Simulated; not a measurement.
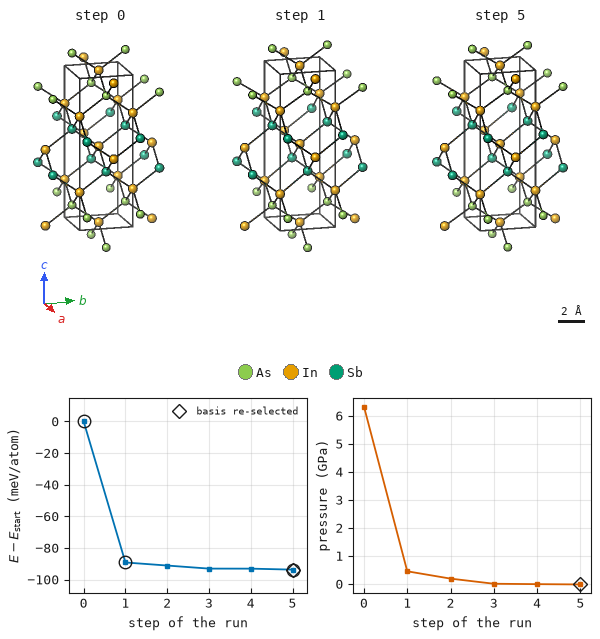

Frames of a relaxation of a crystal of In2SbAs (a generated structure, set up in P-4m2), marked on the history of the run. The picture is a ball-and-stick view of the cell of the calculation, seen slightly off an axis.

These are results of DFT, PBE, plane waves, PAW, not measurements. Set-up: plane-wave cutoff 420 eV; k-point mesh 6 × 6 × 2; occupations fermi dirac; smearing width 0.02 eV; no spin polarisation; cell and atoms relaxed; force threshold 0.005 eV/Å.

What happens along the run?

Answer. Over 4 accepted moves (5 points after the start) the energy falls by 93.7 meV per atom. Largest force component: 1.3 eV/Å at the start, 0.0017 eV/Å at the end. Pressure: 6.33 GPa at the start and −0.02 GPa at the end. At 1 point the geometry stayed and the basis and grid were re-selected for the new cell (energy shift of 0.6 meV per atom at most each time). The largest moves relative to the cell, 0.22 Å, are those of In atoms. Largest moves by element: In 0.22 Å, As 0.11 Å, Sb 0.11 Å. Cell: a = b 4.376 → 4.543 Å (+3.8 %), c 12.378 → 12.785 Å (+3.3 %). Volume +11.3 %. Some distances before and after: In–Sb 2.680 → 2.844 Å, As–In 2.680 → 2.716 Å. Among the angles between lasting bonds that change: In–As–In 109.5° → 113.6°, As–In–As 109.5° → 113.6°, As–In–As 109.5° → 113.5°. The space group stays P-4m2 (No. 115). Energy changes below include the shifts from bases selected anew. From step 0 to 1: In atoms move most (0.20 Å), volume +10.2 %, energy −89.2 meV per atom. From step 1 to 5: As atoms move most (0.06 Å), volume +1.0 %, energy −4.5 meV per atom.

The PBE relaxation behind this (8 atoms in its input) took 40 s of wall time on 4 threads of Arm Neoverse V1, with a peak memory of 0.82 GiB. Launch command: `dft run input.yaml --threads 4 --pin off --max-ram 6451MiB --backend cpu --events-out ev --progress --plain --runs-dir out`. The host was shared with other jobs. The program was a development build.
